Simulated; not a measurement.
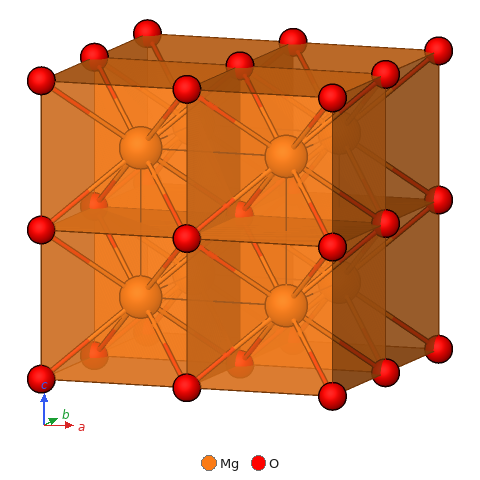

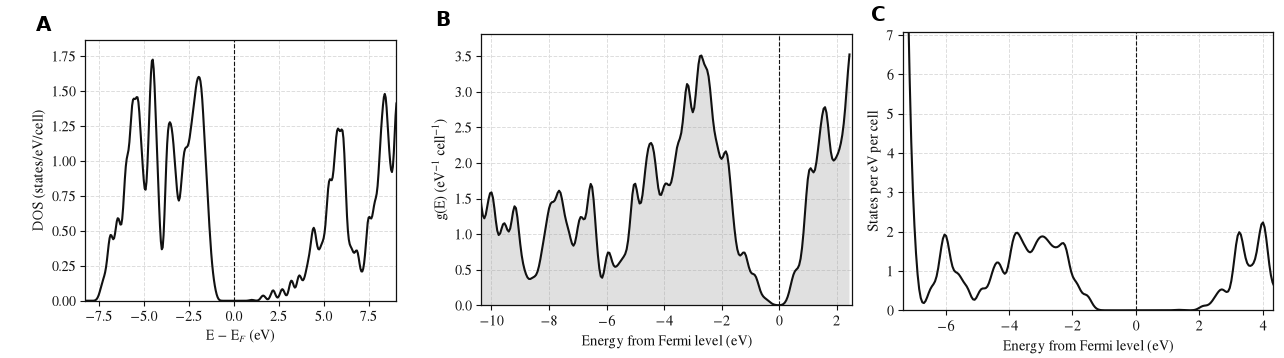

The first picture shows a structure, the second three computed total densities of states of different materials (energies from the Fermi level, put mid-gap where there is a gap; curves built from the levels of the k mesh are broadened by Gaussians of 0.3 to 0.4 eV). The structure was calculated with DFT, PBE, plane waves, PAW, no spin polarisation.

Q: Which plot belongs to the structure shown?

A: A. The structure is MgO, space group P4/mmm, 2 atoms in the cell, CsCl type, biaxial (xy) strain +2.5%, and the calculation gives a gap of 2.0 eV. The others: B is Si, space group P6_3/mmc, 4 atoms in the cell, lonsdaleite (2H) type, hydrostatic strain +1.5% (r2SCAN, gap 0.7 eV); C is ZnS, space group Imm2, 2 atoms in the cell, zincblende type, shear (xy) strain +1.1% (r2SCAN, gap 2.7 eV).

Wall time of the runs: PBE single point (2 atoms), 0.76 s on 4 threads; r2SCAN single point (2 runs, 2 to 4 atoms), 3.9 to 7.5 s each on 2 to 4 threads. The processor wasn't recorded. The times give a sense of scale, and aren't a controlled comparison. The program was a development build.
